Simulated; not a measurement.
**PbO: a failed or faulty run and its cure**

System: PbO (Pm-3m, 2 atoms in the cell).
Method of run A: DFT, PBE, plane waves, PAW.

The structure was built on a prototype by a generator. The geometry comes from this level: r2SCAN. Text and figures count atoms from 1; the logs count them from 0 in places.

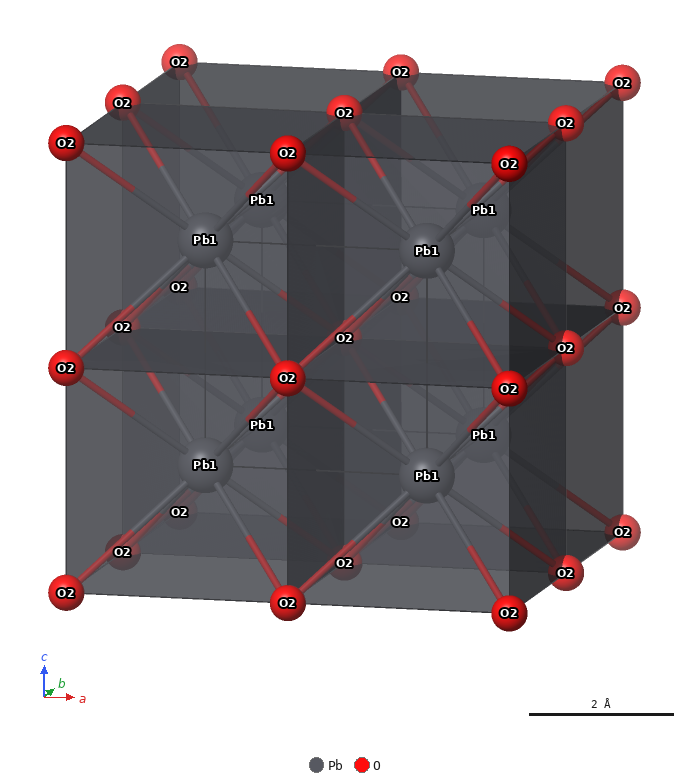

Fig. 1: The structure as given in the input (polyhedral view of the cell of the calculation, seen slightly off an axis; polyhedra are completed across the faces of the cell; atoms are numbered from 1 in the order of the input).

**The input, run A**
```yaml
crystal:
  lattice:
    - [3.1793716484, 0.0, 0.0]
    - [0.0, 3.1793716484, 0.0]
    - [0.0, 0.0, 3.1793716484]
  atoms:
    - { symbol: Pb, position: [0.0, 0.0, 0.0] }
    - { symbol: O, position: [0.5, 0.5, 0.5] }
kpoints:
  mp_grid: { grid: [6, 6, 6] }
hamiltonian:
  xc: pbe
scf:
  occupations: { method: fixed }
  n_extra_bands: 4
  n_bands: 12
output:
  forces: true
  stress: true
  eigenvalues: true
```

Command:
```bash
dft run input.yaml --threads 4 --pin off --max-ram 3686MiB --backend cpu --events-out ev --progress --plain --runs-dir out
```

Hardware: 4 threads of Arm Neoverse V1, 24 GiB of memory available, shared host.

**Output (run A)**
```
Error: YAML parse error: error: line 16 column 3: unknown field `n_bands`, expected one of max_iter, algorithm, n_extra_bands, self_checks, convergence, lower_state_search, omitted_lower_state_checks, lower_solution_reach, mixing, occupations, eigensolver, initial_density, exx
  --> <input>:16:3
   |
14 |   occupations: { method: fixed }
15 |   n_extra_bands: 4
16 |   n_bands: 12
   |   ^ unknown field `n_bands`, expected one of max_iter, algorithm, n_extra_bands, self_checks, convergence, lower_state_search, omitted_lower_state_checks, lower_solution_reach, mixing, occupations, eigensolver, initial_density, exx
17 | output:
18 |   forces: true
   |
```

Question: What went wrong, and how is the input to be mended?

Answer: Some settings of this run were drawn to be unusual or wrong. The program refused the input: “YAML parse error: error: line 16 column 3: unknown field `n_bands`, expected one of max_iter, algorithm, n_extra_bands, self_checks, convergence, lower_state_search, omitted_lower_state_checks, lower_solution_reach, mixing, occupations, eigensolver, initial_density, exx --> <input>:16:3 | 14 | occupations: { method: …”

A run of the same system that converges differs from this input as follows (lines with − go, lines with + come):
```diff
-  n_bands: 12
```

**Output, shortened to warnings, some set-up lines, iterations and results (run B)**
```
Basis set: ecut = 420 eV, 619 PW (Γ), exchange–correlation on 48×48×48 points (8 copies of the dense FFT grid, shifted against one another)
Symmetry: 48 space group operations
k-points: 20 of 216
Initial density: superposition of atomic densities (neutral atoms: chi_scale 0, normalization atom), corrected by the library's trained network
[...]
SCF iter   1: F=—  HF=-12472.551960 eV  |F-HF|=—  |Δ(HF+E_count)|=         —  Δρ=3.81e-3  dr2=5.36e-3  ethr=1.77e-3  ⟨swp⟩=4.4  Hψ=1321  notcnv=0  defer=30
SCF iter   2: F=—  HF=-12472.552181 eV  |F-HF|=—  |Δ(HF+E_count)|=   2.21e-4  Δρ=5.23e-3  dr2=8.50e-3  ethr=2.68e-5  ⟨swp⟩=2.6  Hψ=606  notcnv=0  defer=35
SCF iter   3: F=—  HF=-12472.550482 eV  |F-HF|=—  |Δ(HF+E_count)|=   1.70e-3  Δρ=4.80e-4  dr2=2.94e-5  ethr=2.68e-5  ⟨swp⟩=2.5  Hψ=396  notcnv=0  defer=33
SCF iter   4: F=—  HF=-12472.550530 eV  |F-HF|=—  |Δ(HF+E_count)|=   4.83e-5  Δρ=1.96e-4  dr2=8.96e-6  ethr=1.47e-7  ⟨swp⟩=2.0  Hψ=467  notcnv=0  defer=28
SCF iter   5: F=—  HF=-12472.550526 eV  |F-HF|=—  |Δ(HF+E_count)|=   3.90e-6  Δρ=4.45e-5  dr2=5.62e-7  ethr=4.48e-8  ⟨swp⟩=2.0  Hψ=405  notcnv=0  defer=26
SCF iter   6: F=-12472.550526 eV  HF=-12472.550526 eV  |F-HF|=2.74e-9  |Δ(HF+E_count)|=   1.64e-7  Δρ=5.61e-6  dr2=4.60e-9  ethr=5.00e-10  ⟨swp⟩=8.4  Hψ=1670  notcnv=0
SCF 1 converged in 6 iterations: F = -12472.550526 eV  dr2 = 4.60e-9
SCF converged after 6 iterations
Free energy (F): -12472.550526 eV
Harris-Foulkes:  -12472.550526 eV  (|F-HF|=2.74e-9)
Internal energy: -12472.550526 eV  (E = F + TS)
E sigma→0 (E₀):  -12472.550526 eV
Fermi energy:    11.165032 eV
--- Per-component energies (eV) ---
  E_band       = 5.438238
  E_kinetic    = 460.598047
  E_local      = -1098.957373  (includes V_loc(G=0)·N_el)
  E_nonlocal   = 398.226461
  E_hartree    = 419.101508
  E_xc         = -295.610213
  E_vxc        = -227.768835  (∫ρ·V_xc dr)
  E_paw        = -10560.178249  (= ΣΔE_a)
  E_vpaw       = -364.863827  (= ΣTr[D̂ρ^β])
  E_aug_tail   = 0.002389  (compensation charges beyond the density's cutoff)
  E_ewald      = -1795.733097
  E_smearing   = -0.000000  (= −TS)
  E_closure    = -0.000000  (closes the sum)
  Σ components = -12472.550526   (vs F -12472.550526, Δ=0.00e0)
--- Forces (eV/Å), atoms counted from 1 ---
  atom   1  Pb    -0.00000000    -0.00000000    -0.00000000
  atom   2  O      0.00000000    -0.00000000     0.00000000
  max |Σ_I F_I| component: 1.85e-29 eV/Å
--- Stress (GPa, compression-positive) ---
        3.284570       0.000000       0.000000
        0.000000       3.284570      -0.000000
        0.000000      -0.000000       3.284570
  P = ⅓ Tr σ = 3.2846 GPa (32.846 kbar)
```

**The two runs side by side**

```tsv
quantity	run A	run B
outcome	refused	converged
free energy per atom (eV)	–	−6236.2753
gap on the mesh (eV)	–	0.65
pressure (GPa)	–	3.28
volume per atom (Å³)	–	16.07
largest force (eV/Å)	–	0.000
SCF iterations	–	6
irreducible k-points	–	20
plane waves at Γ	–	619
```

Notes on run B: Spin–orbit coupling is left out, which matters for Pb.
